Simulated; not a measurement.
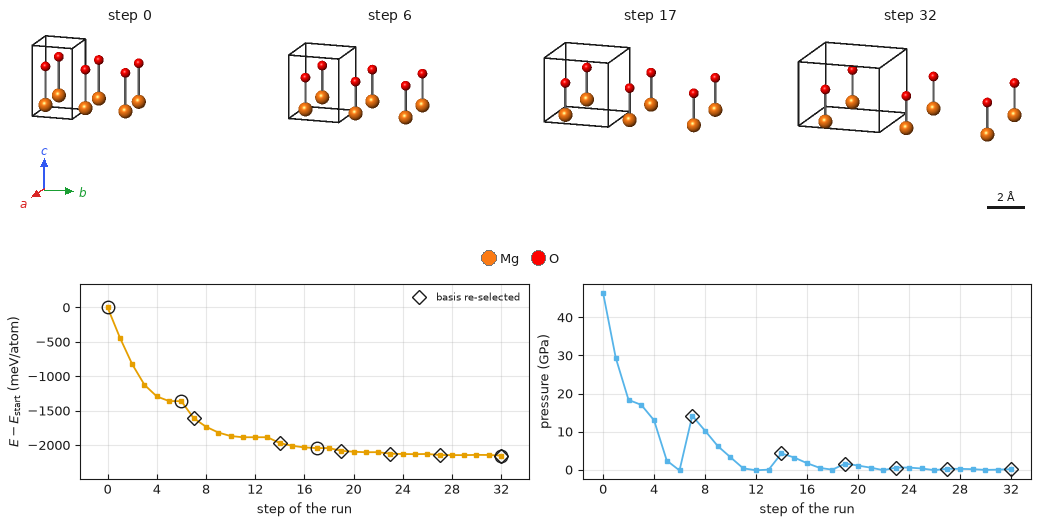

Frames of a relaxation of a crystal of MgO (a generated structure, set up in P4mm) (coarse preliminary run), marked on the history of the run. A ball-and-stick model of the cell of the calculation, repeated 2 × 3 × 1 with one cell outlined, seen slightly off an axis.

Computed with an electronic-structure code, DFT PBE, scalar-relativistic, plane waves, PAW.

Input file:
```yaml
crystal:
  lattice:
    - [2.29809323, 0.0, 0.0]
    - [0.0, 2.29809323, 0.0]
    - [0.0, 0.0, 3.9678927]
  atoms:
    - { symbol: Mg, position: [0.5, 0.5, 0.24806685] }
    - { symbol: O, position: [0.5, 0.5, 0.79361551], spin: 1.0 }
basis:
  ecutwfc: 420
kpoints:
  mp_grid: { grid: [8, 8, 4] }
hamiltonian:
  xc: pbe
scf:
  occupations: { method: gaussian, width: 0.1 }
  lower_state_search: "off"
output:
  forces: true
  stress: true
  eigenvalues: true
  populations: true
magnetization:
  spin_polarized: true
relax:
  adjacent_minimum: "off"
  f_tol: 0.04
  max_steps: 70
  cell: { stress_tol: 0.4 }
```

Launched with:
```bash
dft run input.yaml --threads 1 --pin off --max-ram 2048MiB --backend cpu --events-out ev --progress --plain --runs-dir out
```

### What happens along the run?

The largest moves relative to the cell, 0.082 Å, are those of Mg1 and O2. Mg1 goes along +c. By element the largest moves are Mg 0.082 Å, O 0.082 Å. Cell: a = b 2.298 → 4.657 Å (+102.6 %), c 3.968 → 3.603 Å (−9.2 %). Volume +272.9 %. Near-neighbour distances that change, for instance: Mg1–Mg1 2.298 → 4.657 Å, Mg1–O2 2.165 → 1.802 Å. The space group (tolerance 0.01 Å) goes from P4mm (No. 99) to P4/mmm (No. 123). After 26 accepted moves (32 points after the start) the energy has fallen by 2152 meV per atom. The largest force component goes from 2.4 to under 0.0001 eV/Å. The pressure goes from 46.50 to 0.15 GPa. The SCF was repeated 6 times at an unchanged geometry on a basis and grid sized afresh for the cell, which shifted the energy by 247 meV per atom at most. The program noted that the starting moments weren't kept. Energy changes below include the shifts from bases selected anew. From step 0 to 6: Mg and O atoms move most (0.08 Å), volume +41.2 %, energy −1361 meV per atom. From step 6 to 17: volume +65.3 %, energy −682 meV per atom. From step 17 to 32: volume +59.8 %, energy −109 meV per atom.

Time and hardware: the PBE cell relaxation behind this (2 atoms in its input) took 3 min (wall time) on one thread of Arm Neoverse V2, with a peak memory of 0.41 GiB. The host was shared, so the time is rough. The program was a development build.
